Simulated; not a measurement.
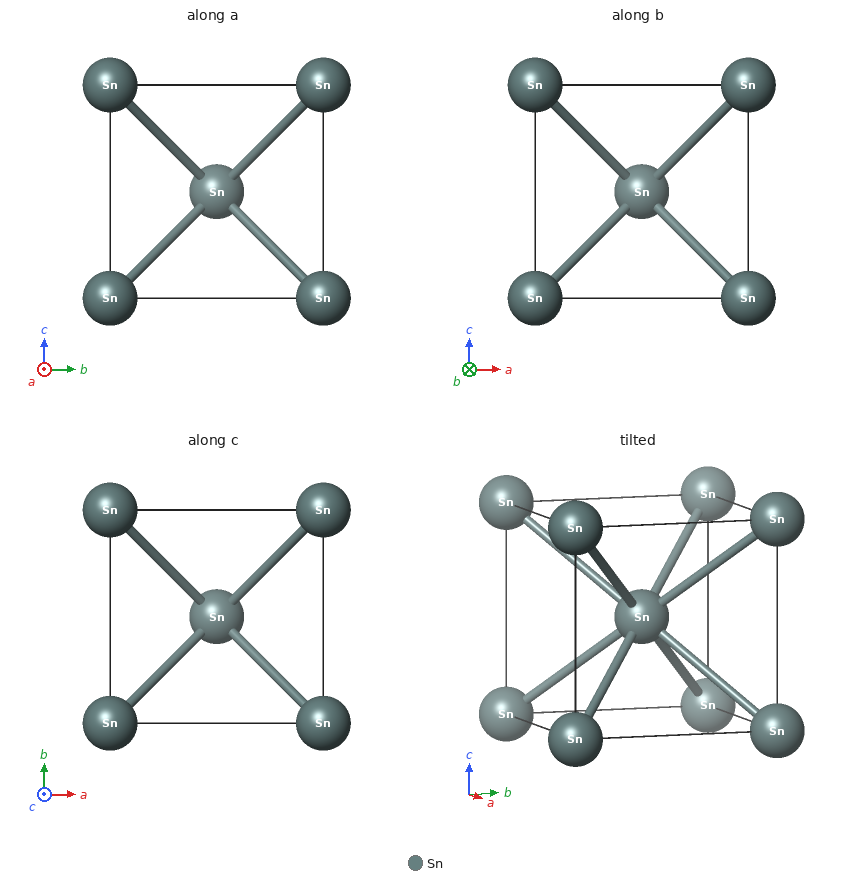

We look at a ball-and-stick model of the crystal along the a axis, along the b axis, along the c axis and slightly off an axis. The conventional unit cell is drawn as a box.

Lattice parameters: a = 3.845 Å, b = 3.845 Å, c = 3.845 Å, α = 90.00°, β = 90.00°, γ = 90.00°.

Express the structure as a table of Wyckoff sites.

Space group Im-3m (No. 229).
| atom | site | x | y | z |
| --- | --- | --- | --- | --- |
| Sn | 2a | 0.0000 | 0.0000 | 0.0000 |

The model was built from a structure type filled with this element by a generator (whether the element takes this form wasn't checked). Earlier steps of the study may have refined or changed the cell and positions. An electronic-structure calculation with the program was run on it.
